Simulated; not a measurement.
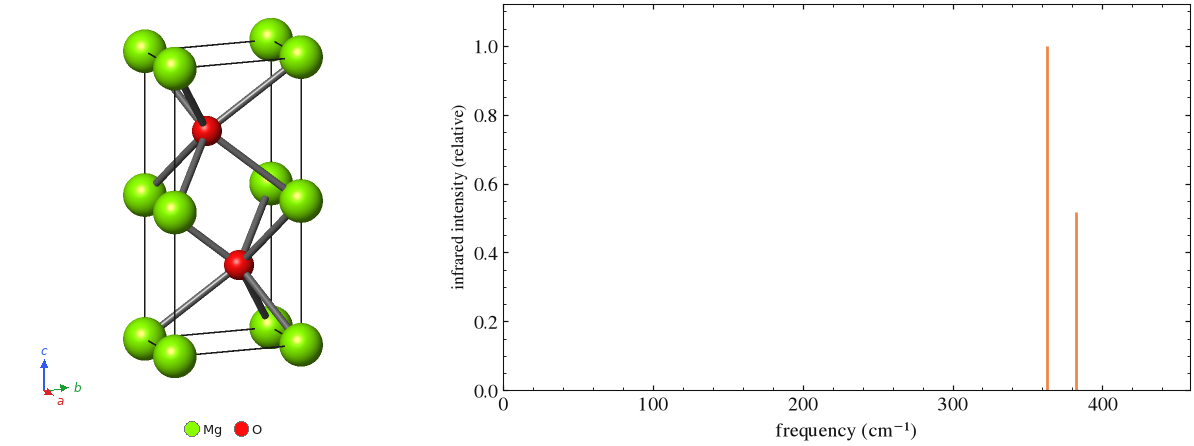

The plot gives the computed infrared spectrum of the zone-centre phonons for MgO, space group P6_3/mmc (No. 194) (cell built by us, not taken from a database). The spectrum is scaled to its strongest line. These are zero-field (TO) frequencies; inactive modes don't show. The conventional cell is drawn beside the plot.

Starting cell:
```
Mg O
1.0
     2.92900    0.00000    0.00000
    -1.46450    2.53659    0.00000
     0.00000    0.00000    5.11287
Mg O
2 2
Cartesian
  0.0000 0.0000 0.0000
  0.0000 0.0000 2.5564
  0.0000 1.6911 1.2782
  1.4645 0.8455 3.8347
```

Computed with an electronic-structure code: perturbation theory at the zone centre of a relaxed insulator, optical modes (intensities summed over a level), dielectric tensors and Born charges, a negative frequency is imaginary, spin-unpolarised plane waves. Level: PBEsol.

- periodic directions: 3
- potentials: PAW
- wave cutoff: 420 eV
- k mesh: 9×9×4

Which are the strongest infrared lines?

The strongest infrared line is at 363.1 cm⁻¹, followed by 382.4 (52 % of it).

The PBEsol phonon run behind this needed 33 s of wall time on 2 threads of Intel Xeon Platinum 8488C (Sapphire Rapids). Command: `dft run input.yaml --threads 2 --pin off --max-ram 2211MiB --backend cpu --events-out ev --progress --plain --runs-dir out`. The host was shared with other jobs. The program was a development build.
